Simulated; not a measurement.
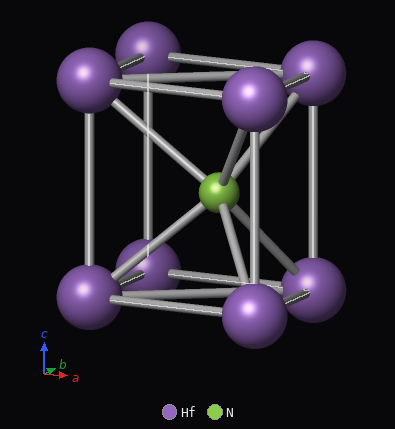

Structure drawing (ball-and-stick), viewed slightly off an axis. The wireframe shows the conventional unit cell.

HfN, tungsten carbide (WC) type, space group P-6m2 (No. 187), a = 3.099 Å, b = 3.099 Å, c = 2.913 Å, α = 90.00°, β = 90.00°, γ = 120.00°. Origin of the cell: a structure type filled with these elements by a generator (whether the compound takes this form wasn't checked). Earlier steps of the study, as a rule a relaxation of our own, may have changed the cell and positions, so they can lie some per cent off the listed ones. It was run through an electronic-structure code as a DFT input.

This one geometry was computed with an electronic-structure code (DFT, plane waves, PAW) at four levels of theory: PBEsol, r2SCAN, LDA and PBE with spin-orbit coupling.

Q: Which level gives the highest pressure at this volume, and what does that say about its equilibrium volume?

A: Highest: PBE with spin-orbit coupling (-0.4 GPa), which points to the largest equilibrium volume. Lowest, with the smallest volume: LDA (-13.8 GPa). Levels within 0.5 GPa of each other can't be told apart.

Q: How does the band gap change with the level of theory?

A: All levels give a metal.

Q: Collect the results in a table.

A:
| level | cutoff (eV) | k-mesh of the run's cell | gap (eV) | pressure (GPa) |
| --- | --- | --- | --- | --- |
| PBEsol | 420 | 14×14×12 | metal | -7.8 |
| r2SCAN | 500 | 14×14×12 | metal | -4.0 |
| LDA | 420 | 14×14×12 | metal | -13.8 |
| PBE with spin-orbit coupling | 420 | 14×14×12 | metal | -0.4 |

Gaps are taken on the k-mesh, the band path or extra points of each run.

Wall time of the runs with 2 atoms in the input: LDA single point, 4.4 s; PBEsol single point, 5 s; r2SCAN single point, 9.6 s; PBE single point with spin-orbit coupling, 25 s. They ran on 2 threads of Arm Neoverse V2. Launch command: `dft run input.yaml --threads 2 --pin off --max-ram 2662MiB --backend cpu --events-out ev --progress --plain --runs-dir out`. This isn't a like-for-like benchmark. The hosts were shared, and the program was a development build.
